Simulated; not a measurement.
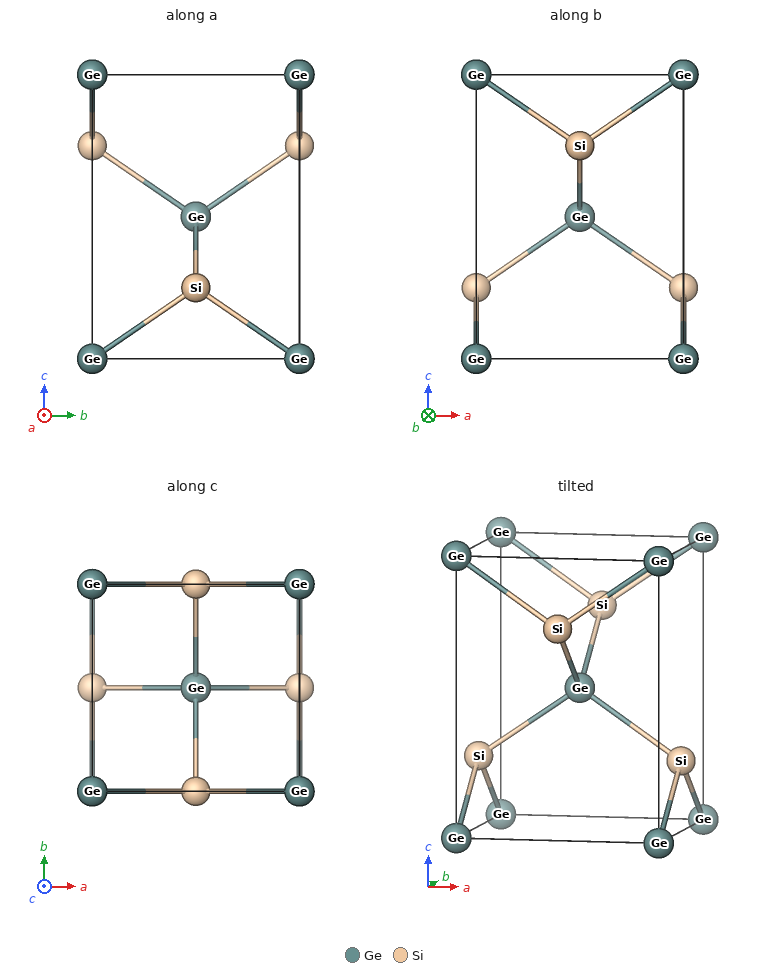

A ball-and-stick rendering, viewed along the a axis, along the b axis, along the c axis and slightly off an axis. Lines trace the edges of the conventional unit cell.

Lattice parameters: a = 4.0438 Å, b = 4.0438 Å, c = 5.5447 Å, α = 90.000°, β = 90.000°, γ = 90.000°.

**Transcribe the picture into a CIF in P1 with every atom of the cell.**

```cif
data_structure
_symmetry_space_group_name_H-M 'P 1'
_symmetry_Int_Tables_number 1
_cell_length_a 4.0438
_cell_length_b 4.0438
_cell_length_c 5.5447
_cell_angle_alpha 90.000
_cell_angle_beta 90.000
_cell_angle_gamma 90.000
_cell_volume 90.67
loop_
_atom_site_label
_atom_site_type_symbol
_atom_site_fract_x
_atom_site_fract_y
_atom_site_fract_z
_atom_site_occupancy
Ge1 Ge 0.0000 0.0000 0.0000 1
Si1 Si 0.0000 0.5000 0.2500 1
Ge2 Ge 0.5000 0.5000 0.5000 1
Si2 Si 0.5000 0.0000 0.7500 1
```

Provenance: a structure type filled with these elements by a generator (whether the compound takes this form wasn't checked). The cell was then strained or its atoms displaced on purpose. A calculation with the program used it as input.

At this level of theory the cell isn't at rest (stretched, at -5 GPa), so its distances can differ from those at equilibrium, the more so the softer the solid.

Run time: the r2SCAN single point behind this (2 atoms in its input) took 2.8 s of wall time on 4 threads (processor not recorded). Command: `dft run input.yaml --threads 4 --pin off --max-ram 3686MiB --backend cpu --events-out ev --progress --plain --runs-dir out`. The program was a development build.
